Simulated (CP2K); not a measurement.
```
CELL_PARAMETERS angstrom
0.00000 0.00000 2.56101
4.37464 0.00000 0.00000
-2.18732 3.78855 0.00000
ATOMIC_POSITIONS crystal
Ti 0.01673 0.99981 0.99711
Si 0.48932 0.33595 0.67828
Si 0.49950 0.66436 0.33168
```

Space group P1; a generated structure, not necessarily the stable one; changed on purpose from its base cell (atoms moved at random by about 0.05 A); not relaxed (largest force 0.4 eV/Å).

Level of theory: CP2K 2026.2, Kohn-Sham DFT of a periodic cell, PBE, GTH-PBE with UZH-TZVP basis.

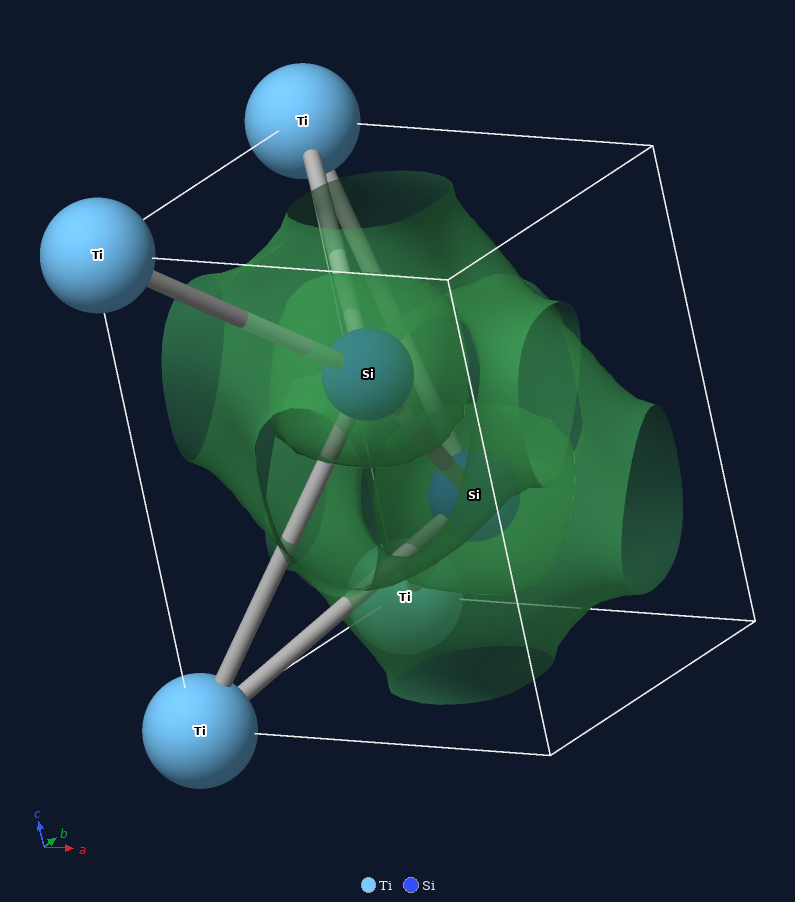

TiSi2. Isosurface of the electron localisation function at 0.55 (green), seen slightly off an axis. Only the valence region is drawn (cores and ρ < 0.01 e/Å³ removed). Sticks mark near contacts.

Describe the localisation domains.

Answer. The surface consists of one network that runs through the whole crystal, counted in one cell of 3 atoms. Regions shared between cells count once. Along the contacts the grid gives the following. Si–Si (2.48 Å): the ELF peaks at about 0.70 between the atoms. Ti–Ti (2.56 Å): the ELF is about 0.30 at the midpoint.

Run time: the PBE single point behind this (3 atoms in its input) needed 3.2 min on one thread of Arm Neoverse N1. Command: `OMP_NUM_THREADS=1 cp2k.psmp -i tisi2_scf.inp -o tisi2_scf.out`. The host was shared with other jobs, which can slow a run.
